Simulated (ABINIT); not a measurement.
ZrB: positron calculation (part 2 of 2)

Continued. System: ZrB (Cmmm, 2 atoms in the cell). Method: Kohn-Sham DFT of a periodic cell, LDA-PZ, JTH PAW LDA v2.0, no spin polarisation (ABINIT 10.8.3); cutoff 435.38 eV, 7×7×5 k-mesh, fermi-dirac of 0.05 eV. The structure was made by a generator; it need not be a known phase.

Geometry of the input (Å; fractional positions):
```
1.9614  -1.9857  0.0000
1.9614  1.9857  0.0000
0.0000  0.0000  4.0139
Zr 0.0000  0.0000  0.5000
B  0.5000  0.5000  0.5000
```

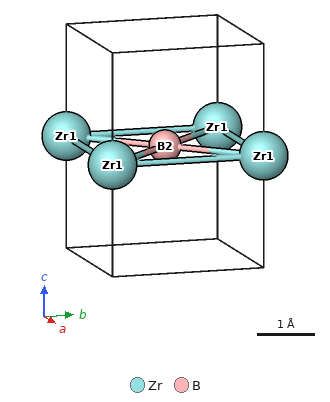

Figure 1. The input geometry (ball-and-stick view of the cell of the calculation, seen slightly off an axis; atoms are numbered from 1 in the order of the input). An atom can appear more than once, as a periodic image.

**What the program printed, continued**
```
 Mean square residual over all n,k,spin=   49.610E-08; max=  90.084E-06
 reduced coordinates (array xred) for    2 atoms
       0.000000000000      0.000000000000      0.500000000000
       0.500000000000      0.500000000000      0.500000000000
 rms dE/dt=  0.0000E+00; max dE/dt=  0.0000E+00; dE/dt below (all hartree)
    1       0.000000000000      0.000000000000      0.000000000000
    2       0.000000000000      0.000000000000      0.000000000000

 cartesian coordinates (angstrom) at end:
    1      0.00000000000000     0.00000000000000     2.00697281500000
    2      1.96143346000000     0.00000000000000     2.00697281500000

 cartesian forces (hartree/bohr) at end:
    1     -0.00000000000000    -0.00000000000000    -0.00000000000000
    2     -0.00000000000000    -0.00000000000000    -0.00000000000000
 frms,max,avg= 0.0000000E+00 0.0000000E+00   0.000E+00  0.000E+00  0.000E+00 h/b

 cartesian forces (eV/Angstrom) at end:
    1     -0.00000000000000    -0.00000000000000    -0.00000000000000
    2     -0.00000000000000    -0.00000000000000    -0.00000000000000
 frms,max,avg= 0.0000000E+00 0.0000000E+00   0.000E+00  0.000E+00  0.000E+00 e/A
 length scales=  1.000000000000  1.000000000000  1.000000000000 bohr
              =  0.529177210544  0.529177210544  0.529177210544 angstroms
 Fermi (or HOMO) energy (hartree) =   0.31839   Average Vxc (hartree)=  -0.39225
 Eigenvalues (hartree) for nkpt=  48  k points:
 kpt#   1, nband= 12, wtk=  0.00408, kpt=  0.0000  0.0000  0.0000 (reduced coord)
  -1.42578   -0.62781   -0.60319   -0.59967    0.02470    0.23929    0.24274    0.32973
   0.48139    0.49260    0.49278    0.49626
      occupation numbers for kpt#   1
   2.00000    2.00000    2.00000    2.00000    2.00000    2.00000    2.00000    0.00417
   0.00000    0.00000    0.00000    0.00000
 prteigrs : prtvol=0 or 1, do not print more k-points.

--- !EnergyTerms
iteration_state     : {dtset: 1, }
comment             : Components of total free energy in Hartree
kinetic             :  1.45584607569380E+01
hartree             :  1.36549030444575E+01
xc                  : -8.02069509399030E+00
Ewald energy        : -3.54657689818263E+01
psp_core            :  1.38549469416555E+00
local_psp           : -4.78586246581735E+01
PAW spherical_terms :  1.13762380619151E+01
internal            : -5.03699921765139E+01
'-kT*entropy'       : -2.83008021228220E-04
total_energy        : -5.03702751845351E+01
total_energy_eV     : -1.37064501336274E+03
...

--- !EnergyTermsDC
iteration_state     : {dtset: 1, }
comment             : '"Double-counting" decomposition of free energy'
band_energy         : -5.16756767656351E+00
Ewald energy        : -3.54657689818263E+01
psp_core            :  1.38549469416555E+00
xc_dc               : -1.23899424874723E+01
PAW spherical_terms :  1.26779580236078E+00
internal            : -5.03699886493358E+01
'-kT*entropy'       : -2.83008021228220E-04
total_energy_dc     : -5.03702716573570E+01
total_energy_dc_eV  : -1.37064491738333E+03
...

--- !EnergyTermsWithPAWCore
iteration_state     : {dtset: 1, }
comment             : 'Components of total free energy, including PAW core contributions'
Total energy        : -3.61933071075884E+03
Total energy DC     : -3.61933070723166E+03
Total energy (eV)   : -9.84870059223997E+04
Total energy DC (eV): -9.84870058264203E+04
...

 Cartesian components of stress tensor (hartree/bohr^3)
  sigma(1 1)= -3.59951558E-03  sigma(3 2)=  0.00000000E+00
  sigma(2 2)= -3.49019590E-03  sigma(3 1)=  0.00000000E+00
  sigma(3 3)=  1.00934962E-04  sigma(2 1)=  0.00000000E+00

-Cartesian components of stress tensor (GPa)         [Pressure=  6.8539E+01 GPa]
- sigma(1 1)= -1.05901404E+02  sigma(3 2)=  0.00000000E+00
- sigma(2 2)= -1.02685109E+02  sigma(3 1)=  0.00000000E+00
- sigma(3 3)=  2.96960912E+00  sigma(2 1)=  0.00000000E+00

================================================================================
== DATASET  2 ==================================================================

--- !DatasetInfo
iteration_state: {dtset: 2, }
dimensions: {natom: 2, nkpt: 1, mband: 1, nsppol: 1, nspinor: 1, nspden: 1, mpw: 335, }
cutoff_energies: {ecut:  16.0, pawecutdg:  32.0, }
electrons: {nelect:   1.00000000E+00, charge:   0.00000000E+00, occopt:   2.00000000E+00, tsmear:   1.00000000E-02, }
meta: {optdriver: 0, ionmov: 0, optcell: 0, iscf: 17, paral_kgb: 0, }
...

 mkfilename : getden/=0, take file _DEN from output of DATASET   1.

 Exchange-correlation functional for the present dataset will be:
  LDA: Perdew-Zunger-Ceperley-Alder - ixc=2
  J.P.Perdew and A.Zunger, PRB 23, 5048 (1981)

 Real(R)+Recip(G) space primitive vectors, cartesian coordinates (Bohr,Bohr^-1):
 R(1)=  3.7065721 -3.7524599  0.0000000  G(1)=  0.1348955 -0.1332459  0.0000000
 R(2)=  3.7065721  3.7524599  0.0000000  G(2)=  0.1348955  0.1332459  0.0000000
 R(3)=  0.0000000  0.0000000  7.5852579  G(3)=  0.0000000  0.0000000  0.1318347
 Unit cell volume ucvol=  2.1100311E+02 bohr^3
 Angles (23,13,12)=  9.00000000E+01  9.00000000E+01  9.07049568E+01 degrees

 Coarse grid specifications (used for wave-functions):

 getcut: wavevector=  0.0000  0.0000  0.0000  ngfft=  20  20  30
         ecut(hartree)=     16.000   => boxcut(ratio)=   2.10602

 Fine grid specifications (used for densities):

 getcut: wavevector=  0.0000  0.0000  0.0000  ngfft=  30  30  40
         ecut(hartree)=     32.000   => boxcut(ratio)=   2.07085

--- Pseudopotential description ------------------------------------------------
- pspini: atom type   1  psp file is ./Zr.LDA_PW-JTH.xml
 Pseudopotential format is: paw10
 basis_size (lnmax)=  6 (lmn_size= 18), orbitals=   0   0   1   1   2   2
 Spheres core radius: rc_sph= 2.22030268
 Shapefunction is BESSEL type: shapef(r,l)=aa(1,l)*jl(q(1,l)*r)+aa(2,l)*jl(q(2,l)*r)
 Radius for shape functions =  2.22030268
 Compensation charge density is not taken into account in XC energy/potential

- pspini: atom type   2  psp file is ./B.LDA_PW-JTH.xml
 Pseudopotential format is: paw10
 basis_size (lnmax)=  4 (lmn_size=  8), orbitals=   0   0   1   1
 Spheres core radius: rc_sph= 1.70616958
 Shapefunction is SIN type: shapef(r)=[sin(pi*r/rshp)/(pi*r/rshp)]**2
 Radius for shape functions =  1.40269776
 Compensation charge density is not taken into account in XC energy/potential

--------------------------------------------------------------------------------

================================================================================

--- !BeginCycle
iteration_state: {dtset: 2, }
solver: {iscf: 17, nstep: 80, nline: 10, wfoptalg: 10, }
tolerances: {toldfe: 1.00E-07, }
...

     iter   Etot(hartree)      deltaE(h)  residm     nres2
 ETOT  1  -50.939738025240    -5.094E+01 5.937E-05 5.948E-01
 ETOT  2  -50.939740803533    -2.778E-06 3.638E-12 2.719E-01
 ETOT  3  -50.939740803533    -5.969E-13 5.559E-19 6.810E-03
 ETOT  4  -50.939740803533     4.619E-13 1.659E-25 4.235E-05

 At SCF step    4, etot is converged :
  for the second time, diff in etot=  4.619E-13 < toldfe=  1.000E-07

--- !ResultsGS
iteration_state: {dtset: 2, }
comment   : Summary of ground state results
lattice_vectors:
- [  3.7065721,  -3.7524599,   0.0000000, ]
- [  3.7065721,   3.7524599,   0.0000000, ]
- [  0.0000000,   0.0000000,   7.5852579, ]
lattice_lengths: [   5.27443,    5.27443,    7.58526, ]
lattice_angles: [ 90.000,  90.000,  90.705, ] # degrees, (23, 13, 12)
lattice_volume:   2.1100311E+02
convergence: {deltae:  4.619E-13, res2:  4.235E-05, residm:  1.659E-25, diffor:  0.000E+00, }
etotal    :  -5.09397408E+01
entropy   :   0.00000000E+00
fermie    :  -5.69469146E-01
cartesian_stress_tensor: null
pressure_GPa: null
xred      :
- [  0.0000E+00,   0.0000E+00,   5.0000E-01, Zr]
- [  5.0000E-01,   5.0000E-01,   5.0000E-01,  B]
cartesian_forces: null
force_length_stats: {min: null, max: null, mean: null, }
...

 Integrated electronic density in atomic spheres:
 ------------------------------------------------
 Atom  Sphere_radius  Integrated_density
    1        2.22030          0.03145321
    2        1.70617          0.01271972

--------------------------------------------------------------------------------
 Results for electron-positron annihilation:

 # Zero-positron density limit of Arponen and Pajanne fitted by Sterne & Kaiser
   Ref.: P.A. Sterne and J.H. Kaiser, Phys. Rev. B 43, 13892 (1991)
 # Enhancement factor of Sterne & Kaiser
   Ref.: P.A. Sterne and J.H. Kaiser, Phys. Rev. B 43, 13892 (1991)

 Positron lifetime                         (ps)   =  2.34982515E+02
 Positron lifetime with IPM for core elec. (ps)   =  2.35483796E+02
 Annihilation rate                         (ns-1) =  4.25563578E+00
 Annihilation rate with IPM for core elec. (ns-1) =  4.24657670E+00

 Annihilation rate core/valence decomposition:
   Core    contribution to ann.rate          (ns-1) =  5.19181941E-02
   Valence contribution to ann.rate          (ns-1) =  4.20371759E+00
   Core    contribution to ann.rate with IPM (ns-1) =  4.12446755E-02
   Valence contribution to ann.rate with IPM (ns-1) =  4.20533202E+00

 Annihilation rate PAW decomposition:
   Plane-wave contribution to ann.rate          (ns-1) =  4.20485585E+00
   Plane-wave valence contribution to ann.rate  (ns-1) =  4.19950423E+00
   On-site core contribution to ann.rate        (ns-1) =  4.65665779E-02
   On-site valence contribution to ann.rate     (ns-1) =  4.21335979E-03
   Plane-wave contribution to ann.rate with IPM (ns-1) =  4.20319458E+00
   Plane-wave core contrb. to ann.rate with IPM (ns-1) =  2.67812582E-03

      (*) IPM=Independent particle Model

================================================================================

 ----iterations are completed or convergence reached----

 Mean square residual over all n,k,spin=   16.589E-26; max=  16.589E-26
 reduced coordinates (array xred) for    2 atoms
       0.000000000000      0.000000000000      0.500000000000
       0.500000000000      0.500000000000      0.500000000000
 rms dE/dt=  0.0000E+00; max dE/dt=  0.0000E+00; dE/dt below (all hartree)
    1       0.000000000000      0.000000000000      0.000000000000
    2       0.000000000000      0.000000000000      0.000000000000

 cartesian coordinates (angstrom) at end:
    1      0.00000000000000     0.00000000000000     2.00697281500000
    2      1.96143346000000     0.00000000000000     2.00697281500000
 length scales=  1.000000000000  1.000000000000  1.000000000000 bohr
              =  0.529177210544  0.529177210544  0.529177210544 angstroms
 Fermi (or HOMO) energy (hartree) =  -0.56947   Average Vxc (hartree)=  -0.33681
 Eigenvalues (hartree) for nkpt=   1  k points:
 kpt#   1, nband=  1, wtk=  1.00000, kpt=  0.0000  0.0000  0.0000 (reduced coord)
  -0.56947

--- !EnergyTerms
iteration_state     : {dtset: 2, }
comment             : Components of total free energy in Hartree
kinetic             :  9.13699973288476E-02
local_psp           : -1.41339945206970E+00
PAW spherical_terms :  2.20874912942656E-03
positronic          : -1.31982070561142E+00
electronic          : -5.03702716573570E+01
electron_positron_interaction:  7.49792058586477E-01
total_energy        : -5.09403003043819E+01
total_energy_eV     : -1.38615618706880E+03
...

--- !EnergyTermsDC
iteration_state     : {dtset: 2, }
comment             : '"Double-counting" decomposition of free energy'
band_energy         : -5.69469146174683E-01
PAW spherical_terms :  0.00000000000000E+00
electron_positron_dc: -7.49792058587819E-01
positronic          : -1.31926120476250E+00
electronic          : -5.03702716573570E+01
electron_positron_interaction:  7.49792058586477E-01
total_energy_dc     : -5.09397408035330E+01
total_energy_dc_eV  : -1.38614096227510E+03
...

== END DATASET(S) ==============================================================
================================================================================

 -outvars: echo values of variables after computation  --------
            acell      1.0000000000E+00  1.0000000000E+00  1.0000000000E+00 Bohr
           etotal1    -5.0370271657E+01
           etotal2    -5.0939740804E+01
            fcart1    -0.0000000000E+00 -0.0000000000E+00 -0.0000000000E+00
                      -0.0000000000E+00 -0.0000000000E+00 -0.0000000000E+00
            fcart2     9.9999999999E+99  9.9999999999E+99  9.9999999999E+99
                       9.9999999999E+99  9.9999999999E+99  9.9999999999E+99
            rprim      3.7065720536E+00 -3.7524599141E+00  0.0000000000E+00
                       3.7065720536E+00  3.7524599141E+00  0.0000000000E+00
                       0.0000000000E+00  0.0000000000E+00  7.5852579250E+00
           strten1    -3.5995155752E-03 -3.4901959043E-03  1.0093496247E-04
                       0.0000000000E+00  0.0000000000E+00  0.0000000000E+00
           strten2     9.9999999999E+99  9.9999999999E+99  9.9999999999E+99
                       9.9999999999E+99  9.9999999999E+99  9.9999999999E+99
           xangst      0.0000000000E+00  0.0000000000E+00  2.0069728150E+00
                       1.9614334600E+00  0.0000000000E+00  2.0069728150E+00
             xred      0.0000000000E+00  0.0000000000E+00  5.0000000000E-01
                       5.0000000000E-01  5.0000000000E-01  5.0000000000E-01
 Calculation completed.
```

**Results in brief**

```tsv
quantity	value
outcome	converged
space group (tolerance 0.01 Å)	Cmmm (65)
electrons treated	15
free energy	−1370.6449 eV
positron lifetime (one of the program's estimates)	235.0 ps
Fermi energy	8.664 eV
gap on the k-point mesh	none (metallic)
pressure	68.54 GPa
largest force (length of the vector)	under 0.001 eV/Å
wall time	11 s
peak memory	0.08 GiB
```

**Notes**

Points of doubt noted for this run: PAW basis incomplete for positron.

Hardware: one thread of Arm Neoverse V1. The host was shared with other jobs.
